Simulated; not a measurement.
**Run report: BeS, band-structure calculation**

System: BeS (F-43m, 2 atoms in the cell).
Method: DFT, PBE, plane waves, PAW, no spin polarisation.

The structure was built on a prototype by a generator. The geometry comes from this level: r2SCAN (a point of a series of strains). It belongs to a series of runs on one base structure; here: hydrostatic strain +1.5%. Figures and captions count atoms from 1; the log counts them from 0 in places.

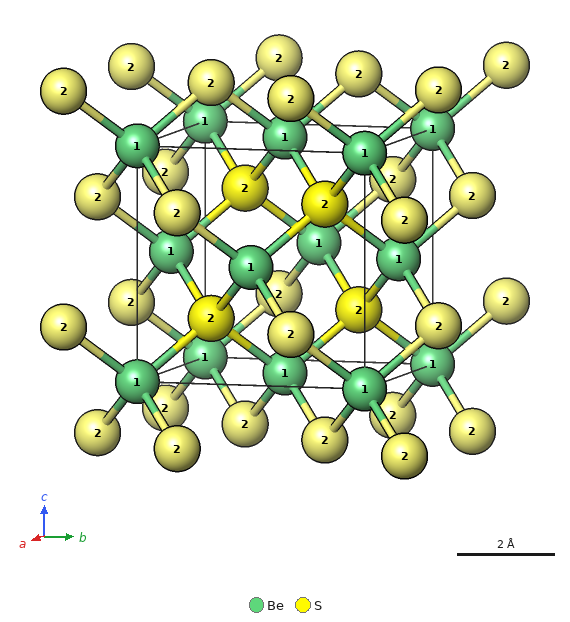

The structure as given in the input (ball-and-stick view of the cell 4 times as large as that of the calculation, set on its symmetry axes, seen slightly off an axis; neighbours outside the cell are drawn fainter; atoms are numbered from 1 in the order of the input). Near neighbours in the crystal (not all of them lie inside the picture): Be has 4 S at 2.14 Å; S has 4 Be at 2.14 Å.

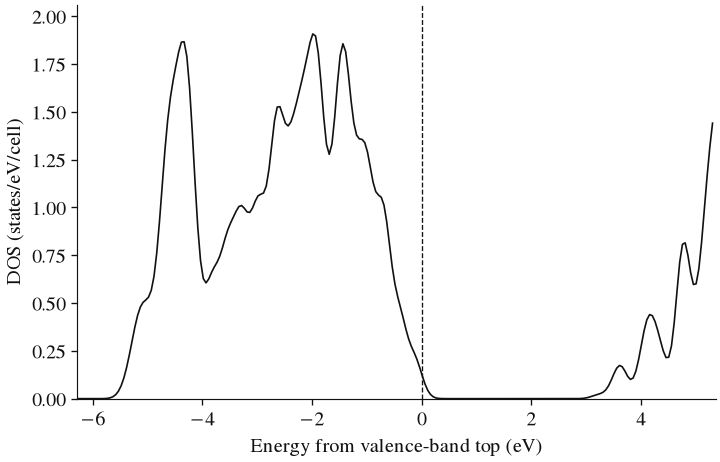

Density of states (the curve is built from the levels of the k mesh with Gaussians 0.3 eV wide, which also blur the band edges), with energies from the valence-band top. There is a gap of 3.23 eV on the k-point mesh. Small ripples come from the finite k-point mesh.

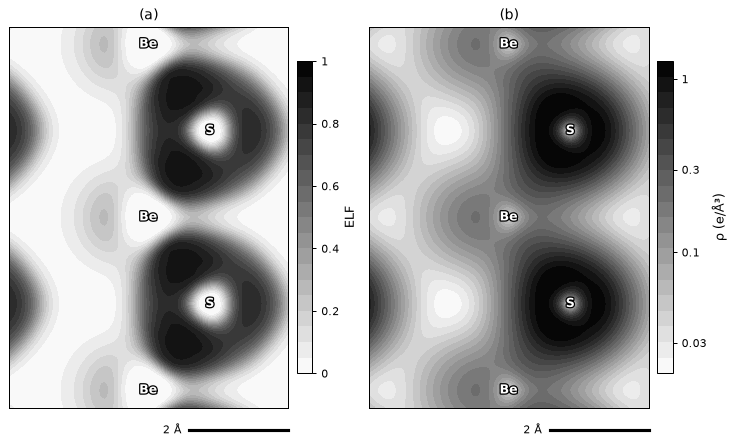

(a) ELF; (b) valence electron density on the (011) plane of the conventional cell. The section cuts through Be and S sites. Away from the nuclei the density in this plane falls to 0.02 e/Å³ at its lowest. The fields are those of the smooth PAW valence density.

The input that produced these results follows, with the program's output.

### Input file
```yaml
crystal:
  lattice:
    - [0.0, 2.4708208238, 2.4708208238]
    - [2.4708208238, 0.0, 2.4708208238]
    - [2.4708208238, 2.4708208238, 0.0]
  atoms:
    - { symbol: Be, position: [0.0, 0.0, 0.0] }
    - { symbol: S, position: [0.25, 0.25, 0.25] }
kpoints:
  mp_grid: { grid: [10, 10, 10] }
  band_path:
    path:
      - [0.0, 0.0, 0.0]
      - [-0.5, -0.5, 0.0]
      - [-0.375, -0.375, 0.25]
      - [-0.375, 0.0, 0.375]
      - [0.0, 0.0, 0.5]
      - [-0.5, -0.25, 0.25]
      - [-0.0375, 0.0, 0.0375]
      - [0.0, 0.5, 0.5]
    npoints: 1
hamiltonian:
  xc: pbe
scf:
  occupations: { method: fermi_dirac, width: 0.02 }
  n_extra_bands: 4
output:
  forces: true
  stress: true
  eigenvalues: true
  write_density: true
  write_potential: true
  elf: true
  volumetric_format: npy
```

Command:
```bash
dft run input.yaml --threads 2 --pin off --max-ram 2211MiB --backend cpu --events-out ev --progress --plain --runs-dir out
```

### Output
```
scf.n_extra_bands = 4 over 4 filled bands (N_el = 8.0): the run solves 8 bands
Engine: dft, x86_64-unknown-linux-gnu
Pseudopotentials: kind: paw
Pseudopotential: Be, paw, valence charge 2, recommended cutoff 420 eV (normal), Be.paw
Pseudopotential: S, paw, valence charge 6, recommended cutoff 420 eV (normal), S.paw
Functional definition: PBE
  parameter kappa = 0.804
  parameter beta = 0.06672455060314922
  exchange = pbe_x(kappa = kappa, mu = beta*pi^2/3)
  correlation = pbe_c(beta = beta)
Crystal: 2 atoms, lattice volume = 30.169 Å³
Basis set: ecut = 420 eV, 609 PW (Γ), exchange–correlation on 48×48×48 points (8 copies of the dense FFT grid, shifted against one another)
Bands: 8, of which v1, the nominal top of the filled ones, is band 4 counted from 1 (3 counted from 0)
Symmetry: 24 space group operations
Space group: F-43m (ITA 216), of the structure as read, at distance tolerance 3.1e-5 Å
k-points: 47 of 1000 (time reversal used)
Non-local potential: Be, projectors of the file, l = 0: 2, l = 1: 2, l = 2: 1
Non-local potential: S, projectors of the file, l = 0: 2, l = 1: 2, l = 2: 2
PAW form: soft (Blöchl's): semilocal exchange-correlation on the pseudo side does not see the compensation charge
PAW one-centre angular grid: Be, 110 points (default); XC on 64 Gauss nodes
PAW one-centre angular grid: S, 110 points (default); XC on 64 Gauss nodes
Initial density: superposition of atomic densities (neutral atoms: chi_scale 0, normalization atom), corrected by the library's trained network
Initial wavefunctions: pseudopotential atomic-orbital guess
Functional: x = pbe(κ = 0.804, μ = 0.2195149727645171), c = pbe(β = 0.06672455060314922)
SCF iter   1: F=—  HF=-996.952614 eV  |F-HF|=—  |Δ(HF+E_count)|=         —  Δρ=5.65e-4  dr2=6.61e-5  ethr=1.77e-3  ⟨swp⟩=5.4  Hψ=3113  notcnv=0
preconditioner: auto → none  [insulator: Δε(μ)=3.228 eV  Ē_g=12.454 eV  σ=0.020 eV  W_gap=1.00  n_scr=0 (ndim 8)  ℏωp=19.1 eV  f_vac=0.000  D(μ)=0.00/eV (n_scr^D=0)  ε∞_Penn≈3.4]
SCF iter   2: F=—  HF=-996.952413 eV  |F-HF|=—  |Δ(HF+E_count)|=   2.01e-4  Δρ=4.81e-4  dr2=7.02e-5  ethr=8.26e-7  ⟨swp⟩=2.0  Hψ=1068  notcnv=0
SCF iter   3: F=—  HF=-996.952427 eV  |F-HF|=—  |Δ(HF+E_count)|=   1.42e-5  Δρ=1.82e-4  dr2=4.24e-6  ethr=8.26e-7  ⟨swp⟩=2.5  Hψ=564  notcnv=0
SCF iter   4: F=—  HF=-996.952461 eV  |F-HF|=—  |Δ(HF+E_count)|=   3.33e-5  Δρ=5.65e-5  dr2=1.05e-6  ethr=5.30e-8  ⟨swp⟩=2.0  Hψ=558  notcnv=0
SCF iter   5: F=—  HF=-996.952462 eV  |F-HF|=—  |Δ(HF+E_count)|=   1.31e-6  Δρ=1.87e-5  dr2=1.34e-7  ethr=1.31e-8  ⟨swp⟩=2.9  Hψ=595  notcnv=0
SCF iter   6: F=-996.952462 eV  HF=-996.952462 eV  |F-HF|=2.59e-9  |Δ(HF+E_count)|=   1.97e-8  Δρ=3.21e-6  dr2=3.89e-9  ethr=1.25e-9  ⟨swp⟩=8.2  Hψ=2248  notcnv=0
SCF 1 converged in 6 iterations: F = -996.952462 eV  dr2 = 3.89e-9
  greatest PAW one-centre occupation: 0.847 electrons in one spin orbital (limit 2), on the S atom at site 1 (counted from 0), in its partial waves of l = 0
NSCF: frozen V_eff on 8 k-points
SCF converged after 6 iterations
Free energy (F): -996.952462 eV
Harris-Foulkes:  -996.952462 eV  (|F-HF|=2.59e-9)
Internal energy: -996.952462 eV  (E = F + TS)
E sigma→0 (E₀):  -996.952462 eV
Fermi energy:    6.326148 eV
--- Per-component energies (eV) ---
  E_band       = -2.008070
  E_kinetic    = 126.632117
  E_local      = -121.913163  (includes V_loc(G=0)·N_el)
  E_nonlocal   = 32.568559
  E_hartree    = 37.528644
  E_xc         = -116.680445
  E_vxc        = -108.007429  (∫ρ·V_xc dr)
  E_paw        = -659.846433  (= ΣΔE_a)
  E_vpaw       = -6.345026  (= ΣTr[D̂ρ^β])
  E_aug_tail   = 0.000001  (compensation charges beyond the density's cutoff)
  E_ewald      = -295.241743
  E_smearing   = -0.000000  (= −TS)
  E_closure    = 0.000000  (closes the sum)
  Σ components = -996.952462   (vs F -996.952462, Δ=0.00e0)
--- Forces (eV/Å), atoms counted from 1 ---
  atom   1  Be     0.00000000    -0.00000000     0.00000000
  atom   2  S      0.00000000     0.00000000     0.00000000
  max |Σ_I F_I| component: 4.08e-16 eV/Å
--- Stress (GPa, compression-positive) ---
       -3.451241       0.000000      -0.000000
        0.000000      -3.451241       0.000000
       -0.000000       0.000000      -3.451241
  P = ⅓ Tr σ = -3.4512 GPa (-34.512 kbar)
--- Band table (eV; the first three rows and the last of 47) ---
  k-point 0: bands = ["-8.6153", "4.7118", "4.7118", "4.7118", "10.1332", "10.3810", "10.3810", "10.3810"]
  k-point 1: bands = ["-8.5096", "3.9318", "4.5908", "4.5908", "10.1604", "10.6031", "10.6031", "11.1413"]
  k-point 2: bands = ["-8.2091", "2.3843", "4.3127", "4.3127", "10.1142", "11.0568", "11.0568", "12.7398"]
  k-point 46: bands = ["-6.6242", "0.5181", "1.3184", "1.6779", "10.5026", "11.9408", "13.6366", "14.1352"]
```

### File bands.tsv
```
# k_distance	band_0	band_1	band_2	band_3	band_4	band_5	band_6	band_7
# fermi_ev = 6.326148
# lock_threshold_ev = 1e-6
# [0, 0, 0] at k_distance = 0.000000
# [-0.5, -0.5, 0] at k_distance = 1.271477
# [-0.375, -0.375, 0.25] at k_distance = 1.721012
# [-0.375, 0, 0.375] at k_distance = 2.499630
# [0, 0, 0.5] at k_distance = 3.278248
# [-0.5, -0.25, 0.25] at k_distance = 4.177318
# [-0.0375, 0, 0.0375] at k_distance = 5.471636
# [0, 0.5, 0.5] at k_distance = 6.651612
# levels_relative_to = fermi_ev
# free_energy_ev = -996.952462
# largest_residual_norms_ev = 6.637e-4 7.013e-4 8.691e-4 1.787e-3 9.879e-4 8.489e-4 1.338e-3 1.005e-3
0.000000	-14.941452	-1.614326	-1.614326	-1.614326	3.807062	4.054869	4.054869	4.054869
1.271477	-12.991049	-6.353933	-4.067177	-4.067177	1.613952	3.326149	10.672590	10.672590
1.721012	-13.004183	-5.922377	-5.412965	-3.646210	2.799409	5.780142	8.634098	9.332769
2.499630	-13.004183	-5.922377	-5.412965	-3.646210	2.799409	5.780142	8.634098	9.332769
3.278248	-13.481234	-7.048830	-2.573650	-2.573650	3.648377	4.931646	4.931646	9.322691
4.177318	-12.946025	-5.656734	-5.195914	-4.700493	4.796692	6.459325	6.599676	6.899843
5.471636	-14.901478	-1.902670	-1.727225	-1.630402	3.846424	4.102304	4.180017	4.344727
6.651612	-12.991049	-6.353933	-4.067177	-4.067177	1.613952	3.326149	10.672590	10.672590
```

### File rho_z.tsv
```
# z_ang	rho[e/angstrom^3]
# format = dft-planar-average/11
# lattice	0.000000000	2.470820824	2.470820824
# lattice	2.470820824	0.000000000	2.470820824
# lattice	2.470820824	2.470820824	0.000000000
# sites	2
# site	4	0.000000000	0.000000000	0.000000000
# site	16	1.235410412	1.235410412	1.235410412
0.000000	2.941661e-1
0.145595	3.512979e-1
0.291189	3.994376e-1
0.436784	4.292958e-1
0.582378	4.373523e-1
0.727973	4.278452e-1
0.873567	4.098540e-1
1.019162	3.910860e-1
1.164756	3.730209e-1
1.310351	3.513668e-1
1.455945	3.211823e-1
1.601540	2.818892e-1
1.747134	2.380199e-1
1.892729	1.960876e-1
2.038323	1.610884e-1
2.183918	1.351103e-1
2.329512	1.181020e-1
2.475107	1.093634e-1
2.620701	1.084117e-1
2.766296	1.152363e-1
2.911890	1.304291e-1
3.057485	1.552129e-1
3.203079	1.910624e-1
3.348674	2.383355e-1
```

### File v_z.tsv
```
# z_ang	v_es[eV]	v_tot[eV]
# format = dft-planar-average/11
# xc	pbe
# density_cutoff_ev	1680
# datasets	Be=:simpson_from_first_knot:soft	S=:simpson_from_first_knot:soft
# lattice	0.000000000	2.470820824	2.470820824
# lattice	2.470820824	0.000000000	2.470820824
# lattice	2.470820824	2.470820824	0.000000000
# sites	2
# site	4	0.000000000	0.000000000	0.000000000
# site	16	1.235410412	1.235410412	1.235410412
0.000000	-1.189606e0	-1.185967e1
0.145595	-2.508167e0	-1.366286e1
0.291189	-3.348706e0	-1.484030e1
0.436784	-3.537981e0	-1.529377e1
0.582378	-3.152843e0	-1.511078e1
0.727973	-2.457652e0	-1.452566e1
0.873567	-1.742129e0	-1.374778e1
1.019162	-1.077208e0	-1.277922e1
1.164756	-2.858534e-1	-1.148330e1
1.310351	7.935767e-1	-9.783653e0
1.455945	2.262910e0	-7.691288e0
1.601540	4.042881e0	-5.333423e0
1.747134	5.794577e0	-3.007389e0
1.892729	7.139736e0	-1.112837e0
2.038323	7.915580e0	1.443352e-1
2.183918	8.218774e0	8.147775e-1
2.329512	8.170131e0	9.630753e-1
2.475107	7.827437e0	6.570327e-1
2.620701	7.193381e0	-1.016498e-1
2.766296	6.172544e0	-1.385900e0
2.911890	4.831095e0	-3.104822e0
3.057485	3.347233e0	-5.173353e0
3.203079	1.840601e0	-7.438872e0
3.348674	3.229245e-1	-9.704624e0
```

### Key numbers

```tsv
quantity	value
outcome	converged
space group (tolerance 0.01 Å)	F-43m (216)
electrons treated	8
free energy	−996.9525 eV
Fermi energy	6.326 eV
gap on the k-point mesh	3.23 eV
pressure	−3.45 GPa
largest force (length of the vector)	under 0.001 eV/Å
hardware	2 threads of AMD EPYC (Zen 3), 24 GiB of memory available, shared host
wall time	0.78 s (CPU time 1.4 s)
peak memory	0.35 GiB
```
